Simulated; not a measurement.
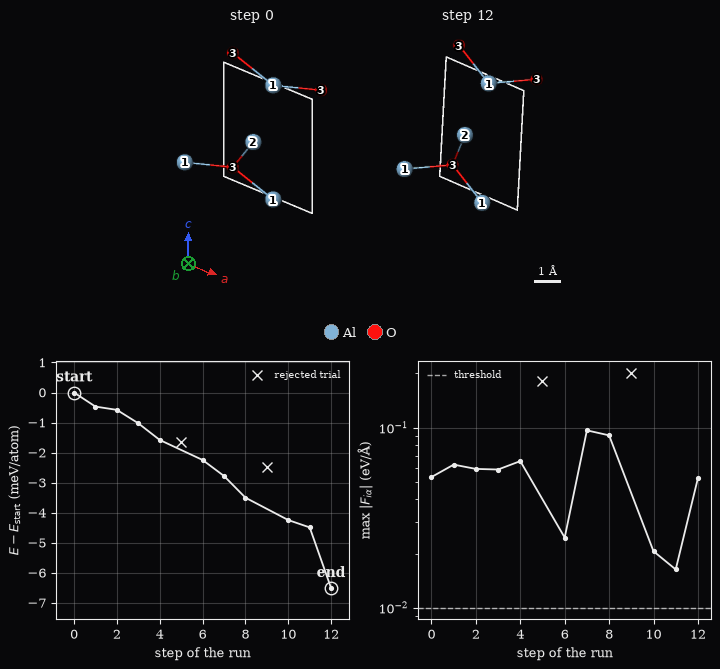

First and last geometry of a relaxation of solid Al$_{2}$O (a generated structure, set up in Pm), with the history of the run. The picture is a ball-and-stick view of the cell of the calculation, seen along the b axis.

Method: DFT PBE, scalar-relativistic, plane waves, PAW. Settings: plane-wave cutoff 420 eV; k-point mesh 14 × 16 × 12; occupations gaussian; smearing width 0.1 eV; no spin polarisation; cell and atoms relaxed; force threshold 0.01 eV/Å; at most 80 steps.

What do the curves and the structures tell?

The run was cut off at its time limit before the relaxation converged, so the last structure is only a point on the way. The atom that moves furthest relative to the cell is Al1 (0.20 Å along −c). Largest moves by element: Al 0.20 Å, O 0.17 Å. Cell: a 3.760 → 3.314 Å (−11.9 %), b 2.854 → 2.975 Å (+4.3 %), c 4.470 → 4.685 Å (+4.8 %), β 112.7° → 110.4°. Volume −2.1 %. Near-neighbour distances that change, for instance: Al1–O3 2.023 → 1.885 Å, Al2–O3 1.911 → 1.952 Å, Al1–O3 (another image) 1.896 → 1.888 Å. Bond angles that change, for instance: Al1–O3–Al1 147.2° → 122.9°, O3–Al1–O3 147.2° → 122.9°, Al1–O3–Al2 89.6° → 108.7°. The space group stays Pm (No. 6). The energy falls by 6.5 meV per atom in 10 accepted moves (12 points after the start). The largest force component goes from 0.053 to 0.052 eV/Å. The pressure goes from −0.12 to −0.33 GPa. The line search rejected the trial steps at points 5, 9 of the run, counted from 0.

Run time: the PBE cell relaxation behind this (3 atoms in its input) was stopped at its time limit after 9.2 min of wall time on one thread of Arm Neoverse V1, with a peak memory of 0.73 GiB. Command: `dft run input.yaml --threads 1 --pin off --max-ram 2560MiB --backend cpu --events-out ev --progress --plain --runs-dir out`. The host was shared, and the program was a development build.
